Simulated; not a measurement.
In31NiAs32: several calculations on one system

**1. Relaxation**

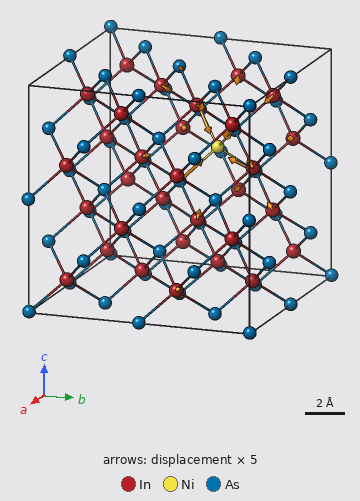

This is a relaxation of a defect cell of composition In$_{31}$NiAs$_{32}$ (cell charge +1). The starting structure is drawn; orange arrows show the displacements, magnified 5 times.

A ball-and-stick model of the cell of the calculation (origin shifted), seen slightly off an axis.

Computed with DFT, PBEsol, PAW, plane waves. (plane-wave cutoff 420 eV; k-point mesh 1 × 1 × 1; mesh shifted by (0.25, 0.25, 0.25); no spin polarisation; atoms relaxed in a fixed cell; force threshold 0.03 eV/Å; at most 80 steps)

Which element moves most?

Arsenic: up to 0.35 Å, against 0.14 Å for indium.

What happened in the run?

The largest moves, 0.35 Å, are those of As atoms. By element the largest moves are As 0.35 Å, In 0.14 Å, Ni 0.04 Å. The lattice vectors keep their values. Near-neighbour distances that change, for instance: As–Ni 2.679 → 2.308 Å, As–Ni 2.643 → 2.286 Å, As–Ni 2.653 → 2.307 Å, As–Ni 2.582 → 2.307 Å. Among the angles between lasting bonds that change: As–In–As 108.5° → 118.3°, As–In–As 109.3° → 118.5°, In–As–Ni 107.4° → 116.3°. After 4 geometry steps the energy has fallen by 1.730 eV per cell of the calculation. Largest force component: 1.2 eV/Å at the start, 0.024 eV/Å at the end.

Limits of the set-up: an element that often carries a moment was run without spin polarisation; the cell is charged, on a uniform background, and energies carry no finite-size correction.

**2. Relaxation**

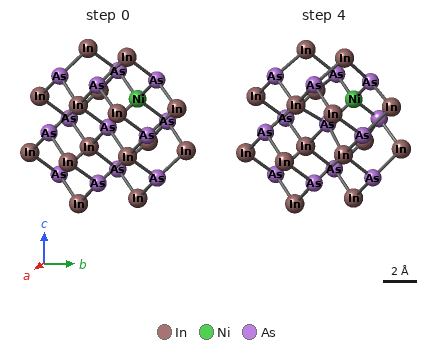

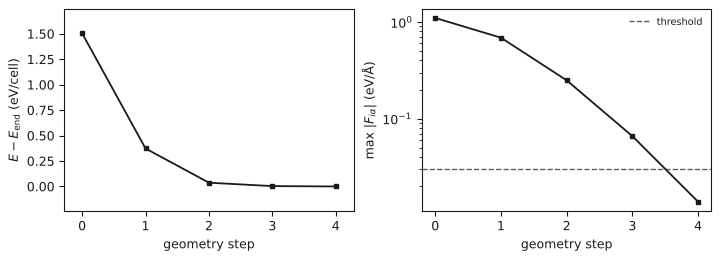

First and last geometry of a relaxation of a defect cell of composition In₃₁NiAs₃₂, with the history of the run. Style: ball-and-stick. Shown: the atoms within 5.8 Å of the atom that moves most (axes of the cell of the calculation (origin shifted)), slightly off an axis.

Computed with DFT, PBEsol, PAW, plane waves. (plane-wave cutoff 420 eV; k-point mesh 1 × 1 × 1; mesh shifted by (0.25, 0.25, 0.25); collinear spin; atoms relaxed in a fixed cell; force threshold 0.03 eV/Å; at most 80 steps)

> Did the run converge, and what did it change?

It converged. After 4 geometry steps the energy has fallen by 1.506 eV per cell of the calculation. The largest force component goes from 1.1 to 0.014 eV/Å. The largest moves, 0.34 Å, are those of As atoms. Largest moves by element: As 0.34 Å, In 0.15 Å, Ni 0.04 Å. The cell doesn't change. Among the contacts that change: As–Ni 2.679 → 2.317 Å, As–Ni 2.643 → 2.299 Å, As–Ni 2.653 → 2.316 Å, As–Ni 2.582 → 2.315 Å. Bond angles that change, for instance: As–In–As 108.2° → 117.1°, In–As–Ni 108.3° → 116.6°, In–As–In 110.3° → 102.6°. Cost: 14 s on 1 × NVIDIA GB200 with 8 threads of Arm Neoverse-V2, peak memory 2.4 GiB.

**3. Defect**

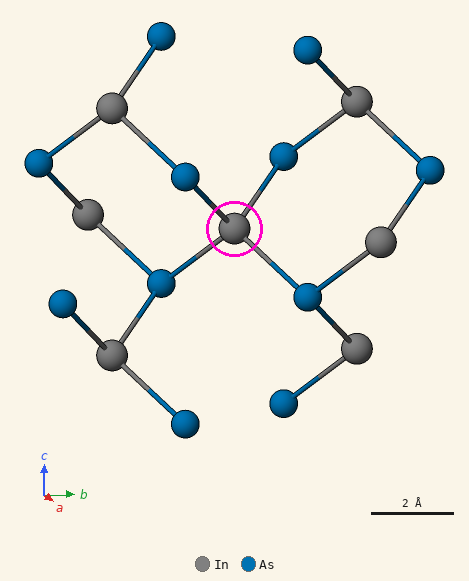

Perfect InAs. Style: ball-and-stick. Shown: the atoms within 6.0 Å of one point, in a slice 5.0 Å thick across the line of sight, slightly off an axis.

Method: DFT, PBEsol, PAW, plane waves. (plane-wave cutoff 420 eV; k-point mesh 1 × 1 × 1; mesh shifted by (0.25, 0.25, 0.25); no spin polarisation) Fermi-Dirac smearing of 0.01 eV. A uniform background neutralises the charged cell. The axes drawn are those of the host's conventional cell.

An indium atom is replaced by nickel at the ringed place, in charge state +1. The supercell has 64 sites, and the atoms are relaxed at the host's cell.

Question: How do the neighbours respond?

Answer: In the host the In atom has 4 As at 2.64 Å; the Ni atom ends with 4 As at 2.29 to 2.31 Å. Of the host's atoms, an arsenic atom moves furthest from its site, by 0.35 Å.

The relaxed defect, seen from the same direction:

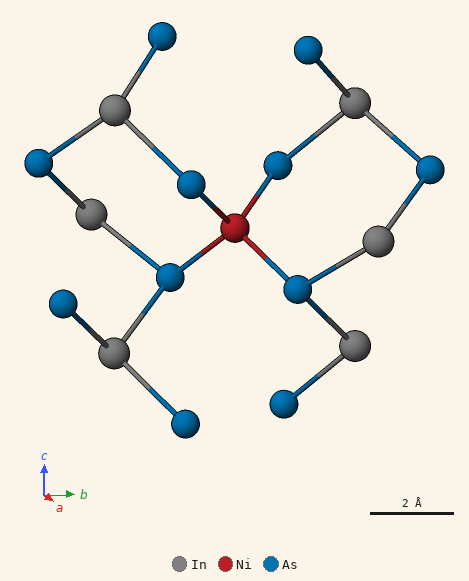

Limits of the set-up: an element that often carries a moment was run without spin polarisation; the cell is charged, on a uniform background, and energies carry no finite-size correction.

**4. Defect**

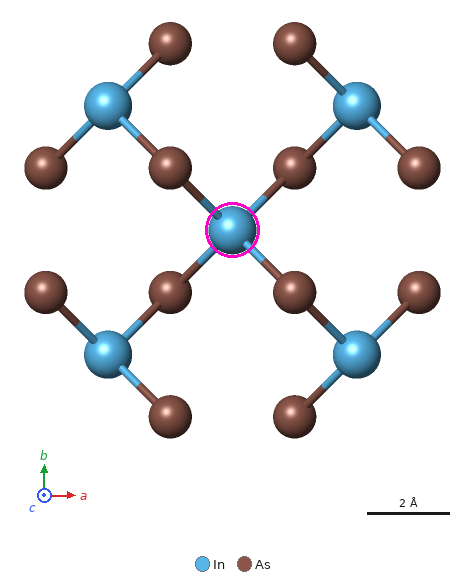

Perfect InAs. The picture is a ball-and-stick view of the atoms within 6.0 Å of one point, in a slice 3.4 Å thick across the line of sight, seen along the c axis.

Theory: DFT, PBEsol, PAW, plane waves. (plane-wave cutoff 420 eV; k-point mesh 1 × 1 × 1; mesh shifted by (0.25, 0.25, 0.25); no spin polarisation) Fermi-Dirac smearing of 0.01 eV. A uniform background neutralises the charged cell. The axes drawn are those of the host's conventional cell.

An indium atom is replaced by nickel at the ringed place, in charge state −1. The supercell has 64 sites, and the atoms are relaxed at the host's cell.

Q: How do the neighbours respond?

A: In the host the In atom has 4 As at 2.64 Å; the Ni atom ends with 4 As at 2.29 to 2.31 Å. Of the host's atoms, an arsenic atom moves furthest from its site, by 0.35 Å.

The relaxed defect, seen from the same direction:

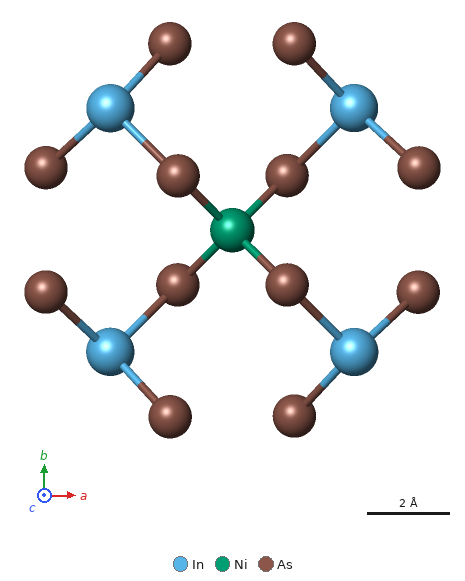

Limits of the set-up: an element that often carries a moment was run without spin polarisation; the cell is charged, on a uniform background, and energies carry no finite-size correction.
